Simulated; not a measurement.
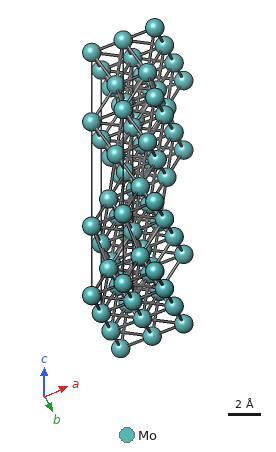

Starting structure of a crystal of Mo (a generated structure, set up in P-3m1). The picture is a ball-and-stick view of the cell of the calculation, repeated 2 × 3 × 1 with one cell outlined, seen from a free direction.

Case: stacking ABABCAC.

Level of theory: DFT PBE, scalar-relativistic, plane waves, PAW.

Input file:
```yaml
crystal:
  lattice:
    - [2.7561238533, 0.0, 0.0]
    - [-1.3780619267, 2.386873273, 0.0]
    - [0.0, 0.0, 17.1493634161]
  atoms:
    - { symbol: Mo, position: [0.0, 0.0, 0.0] }
    - { symbol: Mo, position: [0.3333333333, 0.6666666667, 0.1428571429] }
    - { symbol: Mo, position: [0.0, 0.0, 0.2857142857] }
    - { symbol: Mo, position: [0.3333333333, 0.6666666667, 0.4285714286] }
    - { symbol: Mo, position: [0.6666666667, 0.3333333333, 0.5714285714] }
    - { symbol: Mo, position: [0.0, 0.0, 0.7142857143] }
    - { symbol: Mo, position: [0.6666666667, 0.3333333333, 0.8571428571] }
basis:
  ecutwfc: 420
kpoints:
  mp_grid: { grid: [18, 18, 3] }
hamiltonian:
  xc: pbe
scf:
  occupations: { method: gaussian, width: 0.1 }
output:
  forces: true
  stress: true
  eigenvalues: true
  populations: true
relax:
  adjacent_minimum: "off"
  f_tol: 0.01
  max_steps: 45
  cell: { stress_tol: 0.05 }
```

Run as
```bash
dft run input.yaml --threads 1 --pin off --max-ram 2560MiB --backend cpu --events-out ev --progress --plain --runs-dir out
```

Q: Where does the relaxation end?

A: After 3 accepted moves (5 points after the start) the energy has fallen by 14.2 meV per cell of the calculation. Largest force component: 0.12 eV/Å at the start, 0.0018 eV/Å at the end. Pressure: −0.03 GPa at the start and −0.03 GPa at the end. The line search rejected the trial step at point 1 of the run, counted from 0. The SCF was repeated once at an unchanged geometry on a basis and grid sized afresh for the cell, which shifted the energy by 0.1 meV per cell of the calculation at most. The largest moves relative to the cell, 0.010 Å, are those of Mo3 and Mo6. Mo6 goes along −c. Cell: a = b 2.756 → 2.770 Å (+0.5 %), c 17.149 → 16.939 Å (−1.2 %). Volume −0.2 %. Near-neighbour distances that change, for instance: Mo1–Mo2 2.921 → 2.894 Å, Mo3–Mo4 2.921 → 2.899 Å, Mo1–Mo1 2.756 → 2.770 Å, Mo2–Mo3 2.921 → 2.915 Å. The space group stays P-3m1 (No. 164).

The structure at the end:

```
Mo
1.0
     2.77010    0.00000    0.00000
    -1.38505    2.39898    0.00000
     0.00000    0.00000   16.93948
Mo
7
Direct
  0.00000 0.00000 0.00000
  0.33333 0.66667 0.14241
  0.00000 0.00000 0.28631
  0.33333 0.66667 0.42905
  0.66667 0.33333 0.57095
  0.00000 0.00000 0.71369
  0.66667 0.33333 0.85759
```

The end point in the same view:

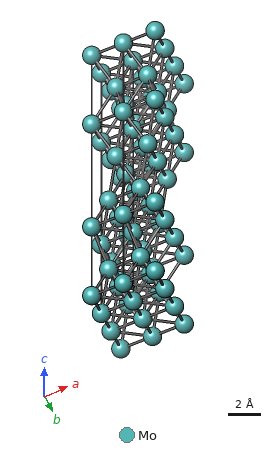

Cost: the PBE cell relaxation behind this (7 atoms in its input) needed 8.2 min of wall time on one thread of Intel Xeon at 2.5 GHz (Skylake/Cascade Lake), with a peak memory of 0.73 GiB. The host was shared with other jobs. The program was a development build.
